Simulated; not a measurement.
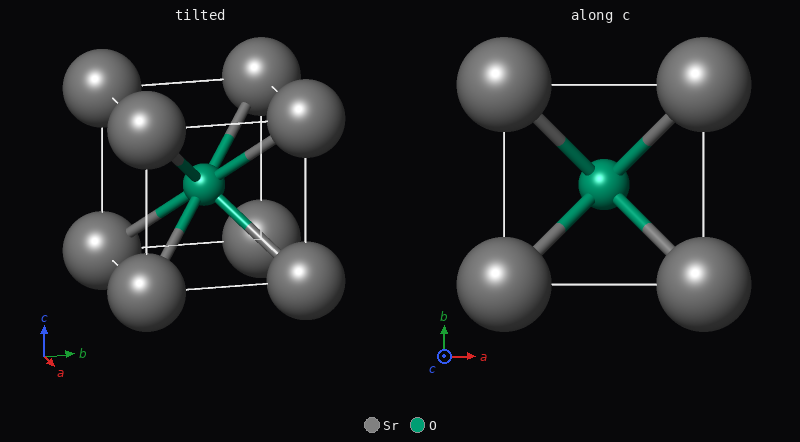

Structure drawing (ball-and-stick), viewed slightly off an axis and along the c axis. The edges of the unit cell are marked.

SrO, a = 3.052 Å, b = 3.052 Å, c = 3.103 Å, α = 90.00°, β = 90.00°, γ = 90.00°. Strictly the space group is P4/mmm (No. 123, within 0.01 Å). It is a distorted form of a primitive cubic structure, space group Pm-3m (No. 221) within 0.25 Å: caesium chloride (CsCl, B2) type. The initial geometry was a structure type filled with these elements by a generator (whether the compound takes this form wasn't checked). The cell was then strained or its atoms displaced on purpose. The program was used for an electronic-structure calculation on it.

This one geometry was computed with an electronic-structure code (DFT, plane waves, PAW) at three levels of theory: PBE, HSE06 and r2SCAN. It was relaxed with r2SCAN and then strained.

Which level gives the highest pressure at this volume, and what does that say about its equilibrium volume?

Answer. Highest: PBE (6.4 GPa), which points to the largest equilibrium volume. Lowest, with the smallest volume: HSE06 (3.2 GPa) and r2SCAN (3.6 GPa). Levels within 0.5 GPa of each other can't be told apart.

How does the band gap change with the level of theory?

Answer. PBE: a gap of 2.75 eV, indirect; r2SCAN: a gap of 3.26 eV, indirect; HSE06: a gap of 4.29 eV, indirect.

Collect the results in a table.

Answer.
| level | cutoff (eV) | k-mesh of the run's cell | gap (eV) | pressure (GPa) |
| --- | --- | --- | --- | --- |
| PBE | 420 | 8×8×8 | 2.75 | 6.4 |
| HSE06 | 420 | 6×6×6 | 4.29 | 3.2 |
| r2SCAN | 500 | 8×8×8 | 3.26 | 3.6 |

Gaps are taken on the k-mesh, the band path or extra points of each run.

Wall time of the runs with 2 atoms in the input: PBE single point, 1.4 s; r2SCAN single point, 2.8 s; HSE06 single point, 29 s. They ran on 4 threads (processor not recorded). Launch command: `dft run input.yaml --threads 4 --pin off --max-ram 3686MiB --backend cpu --events-out ev --progress --plain --runs-dir out`. This isn't a like-for-like benchmark. The program was a development build.
